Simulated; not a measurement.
# MoSe2 (1T (CdI2) bulk type): Wannier runs under varied settings

Aim: run 2 Wannier inputs for MoSe2 (1T (CdI2) bulk type) as typed, and read from each log whether it ends well.

Program: an electronic-structure code. Level of theory: plane waves, PAW; the settings change from run to run, as each input shows. These are calculated values, not measurements.

2 further runs of the same task are left out: 2 that didn't finish. Runs told in other sessions of the task aren't counted.

## Step 1: The structure to begin with

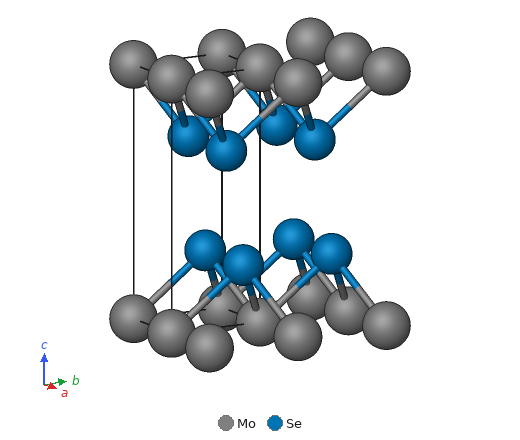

Start, viewed slightly off an axis; molybdenum grey, selenium blue. 2×2×1 cells are drawn. Atoms on the faces are drawn again on the opposite ones.

Coordinates:

```xyz
3
Lattice="3.3029 0.0000 0.0000 -1.6514 2.8604 0.0000 0.0000 0.0000 6.5201" Properties=species:S:1:pos:R:3 pbc="T T T"
Mo    0.0000    0.0000    0.0000
Se    0.0000    1.9069    1.6849
Se    1.6514    0.9535    4.8351
```

The cell was relaxed beforehand with r2SCAN+rVV10; those runs aren't shown. No spin polarisation is used; should the compound be magnetic, its bands and low-energy spectrum would differ.

## Step 2: Input 1

Input file input.yaml:

```yaml
crystal:
  lattice:
    - [3.3028517917, 0.0, 0.0]
    - [-1.6514258959, 2.8603535566, 0.0]
    - [0.0, 0.0, 6.5200580396]
  atoms:
    - { symbol: Mo, position: [0.0, 0.0, 0.0] }
    - { symbol: Se, position: [0.3333333333, 0.6666666667, 0.2584225786] }
    - { symbol: Se, position: [0.6666666667, 0.3333333333, 0.7415774214] }
kpoints:
  mp_grid: { grid: [9, 9, 4] }
  band_path:
    path:
      - [[0.0, 0.0, 0.0], [0.5, 9.406058094373e-17, -6.98875625173e-33], [0.3333333333333, 0.3333333333333, -6.43955222393e-33], [0.0, 0.0, 0.0], [-5.000177425862e-51, 2.812929693204e-50, 0.5], [0.5, 9.406058094373e-17, 0.5], [0.3333333333333, 0.3333333333333, 0.5], [-5.000177425862e-51, 2.812929693204e-50, 0.5]]
      - [[0.5, 9.406058094373e-17, 0.5], [0.5, 9.406058094373e-17, -6.98875625173e-33]]
      - [[0.3333333333333, 0.3333333333333, 0.5], [0.3333333333333, 0.3333333333333, -6.43955222393e-33]]
    npoints: 10
hamiltonian:
  xc: pbe
scf:
  occupations: { method: fermi_dirac, width: 0.02 }
  n_extra_bands: 6
output:
  forces: false
  stress: false
  eigenvalues: true
  wannier:
    kmesh: [1, 1, 1]
    projections: [{ species: Mo, l: d, shell: 4 }, { species: Se, l: p, shell: 4 }]
    minimise: true
    write_hr: true
    conv_tol: 1.0e-08
    max_iter: 1000
```

Command:

```console
$ dft run input.yaml --threads 4 --pin off --max-ram 3686MiB --backend cpu --events-out ev --progress --plain --runs-dir out
```

The log of the run:

```text
Warning: RAYON_NUM_THREADS=4 ignored (pool sized by the plan → 4); use --threads N
scf.n_extra_bands = 6 over 23 filled bands (N_el = 46.0): the run solves 29 bands
Engine: dft, aarch64-unknown-linux-gnu
Pseudopotentials: kind: paw
Pseudopotential: Mo, paw, valence charge 14, recommended cutoff 420 eV (normal), Mo.paw
Pseudopotential: Se, paw, valence charge 16, recommended cutoff 420 eV (normal), Se.paw
Functional definition: PBE
  parameter kappa = 0.804
  parameter beta = 0.06672455060314922
  exchange = pbe_x(kappa = kappa, mu = beta*pi^2/3)
  correlation = pbe_c(beta = beta)
Crystal: 3 atoms, lattice volume = 61.597 Å³
Basis set: ecut = 420 eV, 1245 PW (Γ)
Bands: 29, of which v1, the nominal top of the filled ones, is band 23 counted from 1 (22 counted from 0)
Symmetry: 12 space group operations
Space group: P-3m1 (ITA 164), of the structure as read, at distance tolerance 3.9e-5 Å
k-points: 43 of 324
Non-local potential: Mo, projectors of the file, l = 0: 3, l = 1: 2, l = 2: 2, l = 3: 1
Non-local potential: Se, projectors of the file, l = 0: 2, l = 1: 2, l = 2: 3, l = 3: 1
PAW form: soft (Blöchl's): semilocal exchange-correlation on the pseudo side does not see the compensation charge
PAW one-centre angular grid: Mo, 590 points (default); XC on 64 Gauss nodes
PAW one-centre angular grid: Se, 590 points (default); XC on 64 Gauss nodes
Initial density: superposition of atomic densities (neutral atoms: chi_scale 0, normalization atom), corrected by the library's trained network
Initial wavefunctions: pseudopotential atomic-orbital guess
Functional: x = pbe(κ = 0.804, μ = 0.2195149727645171), c = pbe(β = 0.06672455060314922)
SCF iter   1: F=—  HF=-15895.496300 eV  |F-HF|=—  |Δ(HF+E_count)|=         —  Δρ=3.67e-3  dr2=7.45e-3  ethr=1.77e-3  ⟨swp⟩=6.3  Hψ=5048  notcnv=0
preconditioner: auto → LDOS  [insulator: Δε(μ)=0.057 eV  Ē_g=9.163 eV  σ=0.020 eV  W_gap=0.59  n_scr=22 (ndim 8)  ℏωp=20.1 eV  f_vac=0.040  D(μ)=1.25/eV (n_scr^D=2)  ε∞_Penn≈5.8  β→1.0]
SCF iter   2: F=—  HF=-15895.498024 eV  |F-HF|=—  |Δ(HF+E_count)|=   1.72e-3  Δρ=1.38e-3  dr2=2.34e-3  ethr=1.62e-5  ⟨swp⟩=2.1  Hψ=2262  notcnv=0  defer=51
SCF iter   3: F=—  HF=-15895.497600 eV  |F-HF|=—  |Δ(HF+E_count)|=   4.24e-4  Δρ=2.39e-4  dr2=5.64e-5  ethr=5.09e-6  ⟨swp⟩=2.0  Hψ=1699  notcnv=0  defer=51
SCF iter   4: F=—  HF=-15895.497599 eV  |F-HF|=—  |Δ(HF+E_count)|=   7.80e-7  Δρ=7.60e-5  dr2=3.81e-6  ethr=1.23e-7  ⟨swp⟩=2.2  Hψ=1746  notcnv=0  defer=51
iter 5 did not close the SCF: its close was put off for the readings that it lacked (scf_convergence_deferred on its scf_iter line)
SCF iter   5: F=-15895.497599 eV  HF=-15895.497599 eV  |F-HF|=8.33e-8  |Δ(HF+E_count)|=   7.61e-8  Δρ=1.40e-5  dr2=7.26e-8  ethr=8.29e-9  ⟨swp⟩=2.1  Hψ=1629  notcnv=0  defer=51
SCF iter   6: F=-15895.497599 eV  HF=-15895.497599 eV  |F-HF|=3.55e-9  |Δ(HF+E_count)|=   9.37e-8  Δρ=3.14e-6  dr2=3.54e-9  ethr=1.58e-10  ⟨swp⟩=4.7  Hψ=3922  notcnv=0
SCF 1 converged in 6 iterations: F = -15895.497599 eV  dr2 = 3.54e-9
NSCF: frozen V_eff on 93 k-points
NSCF: frozen V_eff on 1 k-points
NSCF: frozen V_eff on 1 k-points
SCF converged after 6 iterations
Free energy (F): -15895.497599 eV
Harris-Foulkes:  -15895.497599 eV  (|F-HF|=3.55e-9)
Internal energy: -15895.495937 eV  (E = F + TS)
E sigma→0 (E₀):  -15895.496768 eV
Entropy (-TS):   -0.001663 eV (-0.554 meV/atom)
Fermi energy:    12.579566 eV
--- Per-component energies (eV) ---
  E_band       = -826.747785
  E_kinetic    = 678.840894
  E_local      = -5923.427467  (includes V_loc(G=0)·N_el)
  E_nonlocal   = -1047.263416
  E_hartree    = 2799.114939
  E_xc         = -392.365678
  E_vxc        = -426.040738  (∫ρ·V_xc dr)
  E_paw        = -7024.486207  (= ΣΔE_a)
  E_vpaw       = 292.915798  (= ΣTr[D̂ρ^β])
  E_aug_tail   = -0.001126  (compensation charges beyond the density's cutoff)
  E_ewald      = -4985.907876
  E_smearing   = -0.001663  (= −TS)
  E_closure    = 0.000000  (closes the sum)
  Σ components = -15895.497599   (vs F -15895.497599, Δ=0.00e0)
--- Band table (eV; the first three rows and the last of 43) ---
  k-point 0: bands = ["-49.0627", "-35.6647", "-35.6647", "-35.6644", "-35.6644", "-35.6235", "-35.6235", "-35.6233", "-35.6233", "-35.6058", "-35.6053", "-23.1455", "-23.0722", "-23.0722", "-2.5674", "-1.3378", "5.8420", "9.2830", "9.2830", "10.9954", "11.0308", "11.7296", "11.7296", "12.9704", "12.9704", "15.7086", "15.7086", "17.9933", "18.5860"]
  k-point 1: bands = ["-49.0627", "-35.6647", "-35.6647", "-35.6644", "-35.6644", "-35.6235", "-35.6235", "-35.6233", "-35.6233", "-35.6058", "-35.6054", "-23.1455", "-23.0722", "-23.0722", "-2.4534", "-1.5138", "6.2683", "9.2919", "9.2919", "9.6062", "11.7266", "11.7266", "11.8856", "12.9022", "12.9022", "15.8290", "15.8290", "18.5092", "18.9281"]
  k-point 2: bands = ["-49.0627", "-35.6647", "-35.6647", "-35.6644", "-35.6644", "-35.6235", "-35.6235", "-35.6232", "-35.6232", "-35.6056", "-35.6056", "-23.1456", "-23.0722", "-23.0722", "-2.2777", "-1.7489", "6.9283", "8.5935", "9.3009", "9.3009", "11.7236", "11.7236", "12.1370", "12.8378", "12.8378", "15.9480", "15.9480", "18.7671", "19.8277"]
  k-point 42: bands = ["-49.0373", "-35.6627", "-35.6619", "-35.6619", "-35.6617", "-35.6249", "-35.6247", "-35.6247", "-35.6232", "-35.6033", "-35.6033", "-23.2471", "-23.2471", "-23.0826", "-0.4017", "-0.4017", "7.1921", "7.1921", "7.3926", "8.5158", "8.8614", "8.8614", "12.6248", "12.6248", "13.3126", "15.9832", "15.9832", "19.5470", "19.5470"]
Wannier search: line search 1 of at most 1000: gauge-dependent spread (as the search counts it) 0.4902832 Å², largest recent change 1.5e-2 Å² and fall left 4.2e-3 Å² against conv_tol 1.0e-8 Å², 0 stops escaped
```

It took 1.9 s on 4 threads of Arm Neoverse V2, shared host; peak memory 0.38 GiB.

wannier.win names the bands that the functions span: combinations of 15-27 (counted from 1; 23 are filled by count, though the bands overlap). Combinations are drawn from entangled bands, so such a model needn't follow any one band.

The head of wannier.spreads.toml:

```toml
omega_i_ang2 = 7.51717745526981
omega_d_ang2 = 0.001871307269270905
omega_od_ang2 = 0.4259950921533811
omega_total_ang2 = 7.945043854692462
least_projectability = 0.9607588609895177
b_vectors_match_mmn = true
n_iter = 49
converged = true
rejected_fitted_steps = 5
```

The functions (centres in Å, on-site energies from the highest level of the last filled band):

```tsv
n	x	y	z	spread (Å²)	on-site (eV)	nearest atoms	distance (Å)
1	0.000	0.000	0.000	0.625	-2.628	Mo1	0.00
2	0.000	0.000	0.000	0.743	-1.078	Mo1	0.00
3	0.000	0.000	0.000	0.745	-1.055	Mo1	0.00
4	0.000	0.000	0.000	0.627	-2.601	Mo1	0.00
5	0.000	0.000	0.000	0.625	-2.628	Mo1	0.00
6	0.000	1.918	1.796	1.042	-4.039	Se2	0.11
7	0.000	1.892	1.673	0.623	-0.022	Se2	0.02
8	0.000	1.909	1.673	0.625	-0.055	Se2	0.01
9	1.651	0.942	4.724	1.042	-4.039	Se3	0.11
10	1.651	0.969	4.847	0.623	-0.022	Se3	0.02
11	1.651	0.951	4.847	0.625	-0.055	Se3	0.01
```

Along the path each interpolated band stays within 1.16, 0.78, 1.02, 1.68, 2.05, 1.50, 1.38, 0.80, 0.60, 1.19, 0.77 eV of the nearest computed level, from the lowest band up.

Misses of an eV or more mean that the model does not follow those bands.

**Diagnosis.** No error, yet the numbers are spoiled by the input. The Wannier mesh is a single point. Cure: use at least a few divisions an axis.

## Step 3: Input 2

Edit input.yaml of step 2 so:

```diff
@@ -27,3 +27,3 @@
   wannier:
-    kmesh: [1, 1, 1]
+    kmesh: [6, 6, 4]
     projections: [{ species: Mo, l: d, shell: 4 }, { species: Se, l: p, shell: 4 }]
@@ -31,3 +31,7 @@
     write_hr: true
-    conv_tol: 1.0e-08
+    conv_tol: 0.001
     max_iter: 1000
+  write_density: true
+  write_potential: true
+  elf: true
+  volumetric_format: npy
```

Command:

```console
$ dft run input.yaml --threads 4 --pin off --max-ram 3686MiB --backend cpu --events-out ev --progress --plain --runs-dir out
```

The log of the run, cut to the lines that bear on the results:

```text
Warning: RAYON_NUM_THREADS=4 ignored (pool sized by the plan → 4); use --threads N
scf.n_extra_bands = 6 over 23 filled bands (N_el = 46.0): the run solves 29 bands
[...]
Pseudopotentials: kind: paw
Pseudopotential: Mo, paw, valence charge 14, recommended cutoff 420 eV (normal), Mo.paw
Pseudopotential: Se, paw, valence charge 16, recommended cutoff 420 eV (normal), Se.paw
Functional definition: PBE
[...]
Crystal: 3 atoms, lattice volume = 61.597 Å³
Basis set: ecut = 420 eV, 1245 PW (Γ)
Bands: 29, of which v1, the nominal top of the filled ones, is band 23 counted from 1 (22 counted from 0)
Symmetry: 12 space group operations
Space group: P-3m1 (ITA 164), of the structure as read, at distance tolerance 3.9e-5 Å
k-points: 43 of 324
[...]
SCF iter   1: F=—  HF=-15895.496300 eV  |F-HF|=—  |Δ(HF+E_count)|=         —  Δρ=3.67e-3  dr2=7.45e-3  ethr=1.77e-3  ⟨swp⟩=6.3  Hψ=5048  notcnv=0
[...]
NSCF: frozen V_eff on 27 k-points
the Wannier pass solved 27 of the 144 points of its mesh, and has the states at the others by symmetry: states obtained by the crystal's operations at points that were solved too leave a residual of 1.10e-12 eV (read by the count's bands and the next), within 1.11e-5 eV
SCF converged after 6 iterations
Free energy (F): -15895.497599 eV
[...]
E sigma→0 (E₀):  -15895.496768 eV
Entropy (-TS):   -0.001663 eV (-0.554 meV/atom)
Fermi energy:    12.579566 eV
[...]
--- Band table (eV; the first three rows and the last of 43) ---
[...]
Wannier search: line search 1 of at most 1000: gauge-dependent spread (as the search counts it) 1.1849528 Å², largest recent change 2.9e-1 Å² and fall left 3.5e-4 Å² against conv_tol 1.0e-3 Å², 0 stops escaped
WARN: <dir> 376 periodic images of 376 elements of H(R) lie 4.88e-4 to 1.95e-3 Å beyond their element's nearest image, near the 9.77e-4 Å window within which an element is shared among its images; whether they share it moves the interpolated H(k) by 2.0e-2 eV (Frobenius norm, root mean [...]
```

Wall time 4.3 s (4 threads of Arm Neoverse V2, shared host); peak memory 0.43 GiB.

wannier.win names the bands that the functions span: 17-25, combinations of 26-28 (counted from 1; 23 are filled by count, though the bands overlap). Combinations are drawn from entangled bands, so such a model needn't follow any one band.

The head of wannier.spreads.toml:

```toml
omega_i_ang2 = 19.462791056307857
omega_d_ang2 = 0.005936708704249121
omega_od_ang2 = 1.1526454602881222
omega_total_ang2 = 20.62137322530023
least_projectability = 0.43282660979324195
b_vectors_match_mmn = true
n_iter = 20
converged = true
rejected_fitted_steps = 1
```

The functions (centres in Å, on-site energies from the highest level of the last filled band):

```tsv
n	x	y	z	spread (Å²)	on-site (eV)	nearest atoms	distance (Å)
1	0.000	0.000	0.000	1.452	-1.640	Mo1	0.00
2	0.000	0.000	0.000	2.068	-0.407	Mo1	0.00
3	0.000	0.000	0.000	2.069	-0.401	Mo1	0.00
4	0.000	0.000	0.000	1.455	-1.634	Mo1	0.00
5	0.000	0.000	0.000	1.452	-1.640	Mo1	0.00
6	0.000	1.908	1.736	2.206	-3.330	Se2	0.05
7	0.000	1.908	1.646	1.928	-2.993	Se2	0.04
8	0.000	1.904	1.646	1.929	-2.990	Se2	0.04
9	1.651	0.952	4.784	2.206	-3.330	Se3	0.05
10	1.651	0.952	4.874	1.928	-2.993	Se3	0.04
11	1.651	0.956	4.874	1.929	-2.990	Se3	0.04
```

Along the path each interpolated band stays within 0.02, 0.04, 0.02, 0.04, 0.03, 0.03, 0.02, 0.03, 0.04, 0.09, 0.30 eV of the nearest computed level, from the lowest band up.

## Step 4: How the runs ended

| input | settings | ended | result | fault | time |
| --- | --- | --- | --- | --- | --- |
| 1 | PBE, 11 functions, 1×1×1 | converged | spread 7.95 Å² | the Wannier mesh is a single point | 1.9 s |
| 2 | PBE, 11 functions, 6×6×4 | converged | spread 20.62 Å² |  | 4.3 s |

In words: 2 converged. These values shouldn't be quoted for the material: the settings weren't chosen for accuracy.
